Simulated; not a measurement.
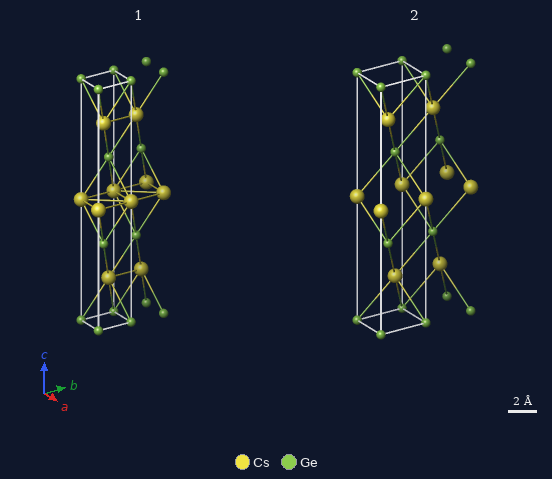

Two geometries of crystalline CsGe (a generated structure, set up in R-3m), drawn at one scale. One is the start of a relaxation, the other its converged end. A ball-and-stick model of the conventional cell (3 times the calculation's cell), repeated 1 × 2 × 1 with one cell outlined, seen slightly off an axis. Lengths and directions refer to the drawn axes.

These are results of DFT PBE, scalar-relativistic, plane waves, PAW, not measurements. Set-up: plane-wave cutoff 420 eV; k-point mesh 12 × 12 × 12; occupations gaussian; smearing width 0.1 eV; no spin polarisation; cell and atoms relaxed; force threshold 0.01 eV/Å; at most 80 steps.

> Which of the two is the end point?

Structure 1 is the relaxed one. After 9 accepted moves (10 points after the start) the energy has fallen by 0.758 eV per cell of the calculation. All forces vanish by symmetry, so only the cell relaxes. Pressure: −1.81 GPa at the start and −0.01 GPa at the end. At 1 point the geometry stayed and the basis and grid were re-selected for the new cell (energy shift of 1.3 meV per cell of the calculation at most each time). No atom moves by more than 0.005 Å relative to the cell. The volume changes by −48.6 %, with a = b 5.144 → 3.733 Å (−27.4 %), c 18.714 → 18.241 Å (−2.5 %). Among the contacts that change: Cs–Cs 5.144 → 3.733 Å, Cs–Ge 4.307 → 3.727 Å. Bond angles that change, for instance: Ge–Cs–Ge 106.7° → 119.9°, Cs–Ge–Cs 73.3° → 60.1°, Cs–Ge–Cs 106.7° → 119.9°. The space group stays R-3m (No. 166). The run took 2 min on 1 thread of Intel(R) Xeon(R) 6975P-C (Granite Rapids), with other jobs on the host, peak memory 0.84 GiB.
